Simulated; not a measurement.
# AlGaP2: band-structure calculation (part 2 of 2)

AlGaP2 (I-42d, 8 atoms in the cell); DFT, r2SCAN, plane waves, PAW, no spin polarisation; cutoff 500 eV, 6×6×6 k-mesh, fixed occupations. The structure was built on a prototype by a generator; it need not be a known phase. The geometry comes from this level: r2SCAN.

Geometry of the input (Å; fractional positions):
```
-2.7327  2.7327  5.4673
2.7327  -2.7327  5.4673
2.7327  2.7327  -5.4673
Al 0.0000  0.0000  0.0000
P  0.3750  0.3754  0.5004
Al 0.7500  0.2500  0.5000
P  0.1254  0.6250  0.0004
Ga 0.5000  0.5000  0.0000
P  0.8750  0.8746  0.4996
Ga 0.2500  0.7500  0.5000
P  0.6246  0.1250  -0.0004
```

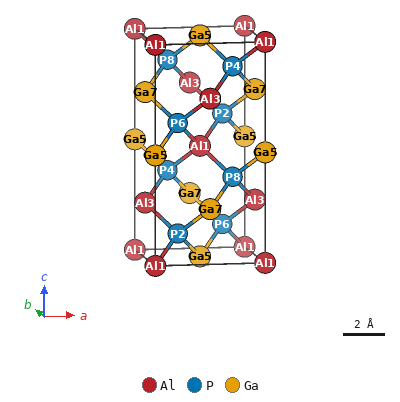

The structure as given in the input (ball-and-stick view of the cell 2 times as large as that of the calculation, set on its symmetry axes, seen slightly off an axis; atoms are numbered from 1 in the order of the input). An atom can appear more than once, as a periodic image.

**File bands.tsv, continued**
```
2.317661	-14.798825	-14.798825	-14.754680	-14.754680	-14.700706	-14.700706	-14.658847	-14.658847	-14.633578	-14.633578	-11.476521	-11.476521	-9.723336	-9.723336	-6.199728	-6.199728	-3.250363	-3.250363	-2.476112	-2.476112	-2.472732	-2.472732	-1.533858	-1.533858	-1.521618	-1.521618	1.928335	1.928335	2.230786	2.230786	3.004729	3.004729
2.748875	-14.802767	-14.791633	-14.765211	-14.746238	-14.713665	-14.702483	-14.653910	-14.653356	-14.636177	-14.635625	-11.157048	-11.010924	-10.802363	-9.664859	-6.018618	-4.786342	-4.381516	-4.000324	-3.340419	-3.097487	-2.710185	-2.710159	-1.925834	-1.916438	-0.958690	-0.950669	2.384095	3.485184	4.083246	4.223877	4.518062	4.787208
3.391270	-14.802767	-14.791633	-14.765211	-14.746238	-14.713665	-14.702483	-14.653910	-14.653356	-14.636177	-14.635625	-11.157048	-11.010924	-10.802363	-9.664859	-6.018618	-4.786342	-4.381516	-4.000324	-3.340419	-3.097487	-2.710185	-2.710159	-1.925834	-1.916438	-0.958690	-0.950669	2.384095	3.485184	4.083246	4.223877	4.518062	4.787208
3.822484	-14.797031	-14.797031	-14.756562	-14.756562	-14.714188	-14.714188	-14.647892	-14.647892	-14.638707	-14.638707	-10.811889	-10.811889	-10.474402	-10.474402	-5.932605	-5.932605	-4.920813	-4.920813	-3.091644	-3.091644	-1.586659	-1.586659	-1.147362	-1.147362	-1.057603	-1.057603	2.902216	2.902216	4.522949	4.522949	4.931012	4.931012
4.464879	-14.797031	-14.797031	-14.756562	-14.756562	-14.714188	-14.714188	-14.647892	-14.647892	-14.638707	-14.638707	-10.811889	-10.811889	-10.474402	-10.474402	-5.932605	-5.932605	-4.920813	-4.920813	-3.091644	-3.091644	-1.586659	-1.586659	-1.147362	-1.147362	-1.057603	-1.057603	2.902216	2.902216	4.522949	4.522949	4.931012	4.931012
```

**File rho_z.tsv**
```
# z_ang	rho[e/angstrom^3]
# format = dft-planar-average/11
# lattice	-2.732686243	2.732686243	5.467293132
# lattice	2.732686243	-2.732686243	5.467293132
# lattice	2.732686243	2.732686243	-5.467293132
# sites	8
# site	13	0.000000000	0.000000000	0.000000000
# site	15	1.368394511	1.366343122	1.366823283
# site	13	0.000000000	2.732686243	2.733646566
# site	15	1.366343122	-1.364291732	4.100469849
# site	31	0.000000000	0.000000000	5.467293132
# site	15	1.364291732	1.366343122	6.834116415
# site	31	2.732686243	0.000000000	2.733646566
# site	15	-1.366343122	1.364291732	4.100469849
0.000000	5.838447e-1
0.133905	5.615181e-1
0.267810	5.030379e-1
0.401715	4.284593e-1
0.535620	3.578368e-1
0.669526	3.026368e-1
0.803431	2.646236e-1
0.937336	2.398971e-1
1.071241	2.234742e-1
1.205146	2.118148e-1
1.339051	2.032477e-1
1.472956	1.973700e-1
1.606861	1.943300e-1
1.740766	1.943300e-1
1.874671	1.973700e-1
2.008577	2.032477e-1
2.142482	2.118148e-1
2.276387	2.234742e-1
2.410292	2.398971e-1
2.544197	2.646236e-1
2.678102	3.026368e-1
2.812007	3.578368e-1
2.945912	4.284593e-1
3.079817	5.030379e-1
3.213723	5.615181e-1
3.347628	5.838447e-1
3.481533	5.615181e-1
3.615438	5.030379e-1
3.749343	4.284593e-1
3.883248	3.578368e-1
4.017153	3.026368e-1
4.151058	2.646236e-1
4.284963	2.398971e-1
4.418868	2.234742e-1
4.552774	2.118148e-1
4.686679	2.032477e-1
4.820584	1.973700e-1
4.954489	1.943300e-1
5.088394	1.943300e-1
5.222299	1.973700e-1
5.356204	2.032477e-1
5.490109	2.118148e-1
5.624014	2.234742e-1
5.757919	2.398971e-1
5.891825	2.646236e-1
6.025730	3.026368e-1
6.159635	3.578368e-1
6.293540	4.284593e-1
6.427445	5.030379e-1
6.561350	5.615181e-1
```

**File v_z.tsv**
```
# z_ang	v_es[eV]	v_tot[eV]
# format = dft-planar-average/11
# xc	r2scan
# density_cutoff_ev	2000
# datasets	Al=:simpson_from_first_knot:soft:shift=0	P=:simpson_from_first_knot:soft:shift=0	Ga=:simpson_from_first_knot:soft:shift=0
# lattice	-2.732686243	2.732686243	5.467293132
# lattice	2.732686243	-2.732686243	5.467293132
# lattice	2.732686243	2.732686243	-5.467293132
# sites	8
# site	13	0.000000000	0.000000000	0.000000000
# site	15	1.368394511	1.366343122	1.366823283
# site	13	0.000000000	2.732686243	2.733646566
# site	15	1.366343122	-1.364291732	4.100469849
# site	31	0.000000000	0.000000000	5.467293132
# site	15	1.364291732	1.366343122	6.834116415
# site	31	2.732686243	0.000000000	2.733646566
# site	15	-1.366343122	1.364291732	4.100469849
0.000000	-2.579481e-1	-1.023751e1
0.133905	-1.799890e-1	-1.016295e1
0.267810	5.343430e-2	-9.910298e0
0.401715	4.398893e-1	-9.452663e0
0.535620	9.723195e-1	-8.823317e0
0.669526	1.635356e0	-8.070640e0
0.803431	2.401870e0	-7.226946e0
0.937336	3.230574e0	-6.343612e0
1.071241	4.066174e0	-5.485850e0
1.205146	4.843177e0	-4.696572e0
1.339051	5.494253e0	-4.022202e0
1.472956	5.961095e0	-3.537207e0
1.606861	6.204081e0	-3.292864e0
1.740766	6.204081e0	-3.292864e0
1.874671	5.961095e0	-3.537207e0
2.008577	5.494253e0	-4.022202e0
2.142482	4.843177e0	-4.696572e0
2.276387	4.066174e0	-5.485850e0
2.410292	3.230574e0	-6.343612e0
2.544197	2.401870e0	-7.226946e0
2.678102	1.635356e0	-8.070640e0
2.812007	9.723195e-1	-8.823317e0
2.945912	4.398893e-1	-9.452663e0
3.079817	5.343430e-2	-9.910298e0
3.213723	-1.799890e-1	-1.016295e1
3.347628	-2.579481e-1	-1.023751e1
3.481533	-1.799890e-1	-1.016295e1
3.615438	5.343430e-2	-9.910298e0
3.749343	4.398893e-1	-9.452663e0
3.883248	9.723195e-1	-8.823317e0
4.017153	1.635356e0	-8.070640e0
4.151058	2.401870e0	-7.226946e0
4.284963	3.230574e0	-6.343612e0
4.418868	4.066174e0	-5.485850e0
4.552774	4.843177e0	-4.696572e0
4.686679	5.494253e0	-4.022202e0
4.820584	5.961095e0	-3.537207e0
4.954489	6.204081e0	-3.292864e0
5.088394	6.204081e0	-3.292864e0
5.222299	5.961095e0	-3.537207e0
5.356204	5.494253e0	-4.022202e0
5.490109	4.843177e0	-4.696572e0
5.624014	4.066174e0	-5.485850e0
5.757919	3.230574e0	-6.343612e0
5.891825	2.401870e0	-7.226946e0
6.025730	1.635356e0	-8.070640e0
6.159635	9.723195e-1	-8.823317e0
6.293540	4.398893e-1	-9.452663e0
6.427445	5.343430e-2	-9.910298e0
6.561350	-1.799890e-1	-1.016295e1
```

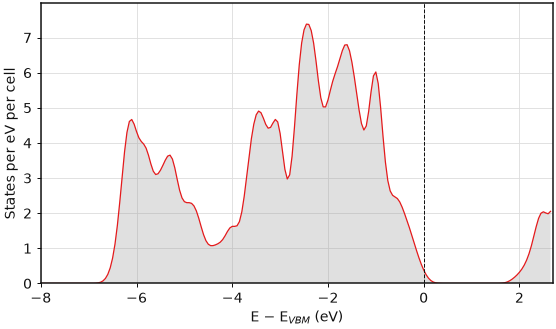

Density of states (the curve is built from the levels of the k mesh with Gaussians 0.3 eV wide, which also blur the band edges), with energies from the valence-band top. There is a gap of 1.91 eV on the k-point mesh. Small ripples come from the finite k-point mesh.

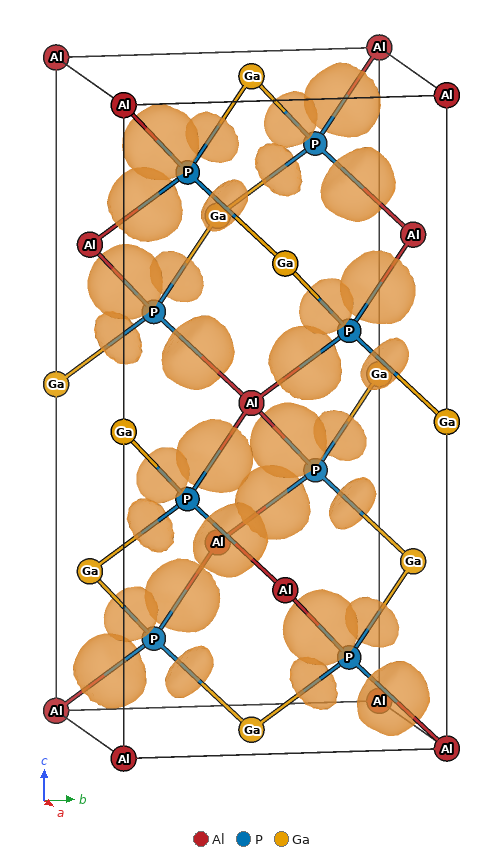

Isosurface of the ELF at 0.85 (orange), seen slightly off an axis. Only the valence region is drawn (cores and ρ < 0.01 e/Å³ removed). Sticks mark near contacts. The outline is the cell set on symmetry axes. Profiles from the grid: Ga–P (2.37 Å): the ELF peaks at about 0.90 between the atoms, which marks a covalent bond. Al–P (2.37 Å): the ELF peaks at about 0.95 between the atoms (localised, shared-pair bonding). The fields are those of the smooth PAW valence density.

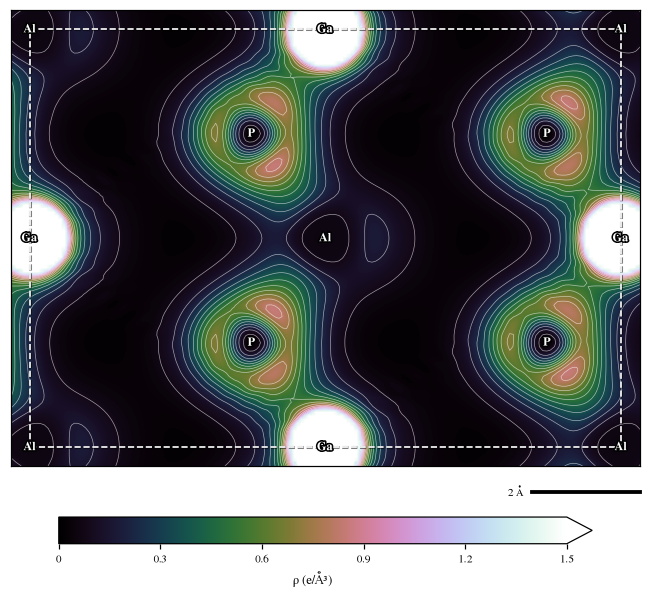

Valence pseudo-density on the (110) plane of the conventional cell. The section cuts through Al, P and Ga sites. Ga–P (2.37 Å): the density is about 0.55 e/Å³ at the midpoint. Al–P (2.37 Å): the density is about 0.53 e/Å³ at the midpoint. Away from the nuclei the density in this plane falls to 0.02 e/Å³ at its lowest.

The r2SCAN single point behind this (8 atoms in its input) took 13 s of wall time on 4 threads of Arm Neoverse V1, with a peak memory of 0.95 GiB. Launch command: `dft run input.yaml --threads 4 --pin off --max-ram 6451MiB --backend cpu --events-out ev --progress --plain --runs-dir out`. The host was shared, and the program was a development build.
